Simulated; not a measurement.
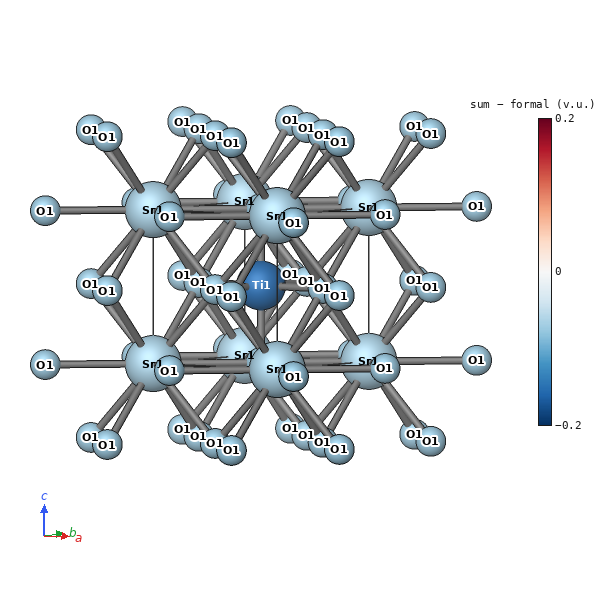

Atoms of SrTiO₃ (Pm-3m, No. 221) coloured by their computed bond-valence sum less the size of their formal valence (view from a free direction).

Bond valence s = exp((R0 − d)/b), R0 fitted to published crystal structures with b = 0.37 Å, summed over all anions within 5 Å; R0 in Å: Sr2+–O 2.105; Ti4+–O 1.801.

The cell is taken from the geometry relaxed with the program, DFT, PBE, plane waves, PAW; the starting structure was generated, so it need not be a known form of this composition.

```yaml
crystal:
  lattice:
    - [3.93643, 0.00000, 0.00000]
    - [0.00000, 3.93643, 0.00000]
    - [0.00000, 0.00000, 3.93643]
  atoms:
    - { symbol: Sr, position: [0.00000, 0.00000, 0.00000] }
    - { symbol: Ti, position: [0.50000, 0.50000, 0.50000] }
    - { symbol: O, position: [0.50000, 0.50000, 0.00000] }
    - { symbol: O, position: [0.50000, 0.00000, 0.50000] }
    - { symbol: O, position: [0.00000, 0.50000, 0.50000] }
```

Site labels: Sr1 at 0.000, 0.000, 0.000; Ti1 at 0.500, 0.500, 0.500; O1 at 0.500, 0.500, 0.000.

**Which site departs most from its formal valence?**

Ti1, whose sum is 3.84 against 4: by this sum it is underbonded.

**Give the sums of all sites.**

| site | x, y, z | formal valence | bond-valence sum | difference |
| --- | --- | --- | --- | --- |
| Sr1 | 0.000, 0.000, 0.000 | +2 | 1.93 | -0.07 |
| Ti1 | 0.500, 0.500, 0.500 | +4 | 3.84 | -0.16 |
| O1 | 0.500, 0.500, 0.000 | −2 | 1.92 | -0.08 |

**Is the structure strained by this measure?**

The global instability index (root mean square of the differences over all atoms) is 0.10 v.u.: little strain. Cells relaxed with PBE tend to have slightly long bonds, which would lower such sums; a cell held at other lengths needn't follow.

The PBE relaxation behind this (5 atoms in its input) took 10 s of wall time on 2 threads of AMD EPYC 7R13 (Zen 3). Launch command: `dft run input.yaml --threads 2 --pin off --max-ram 29491MiB --backend cpu --events-out ev --progress --plain --runs-dir out`. The host was shared with other jobs. The program was a development build.
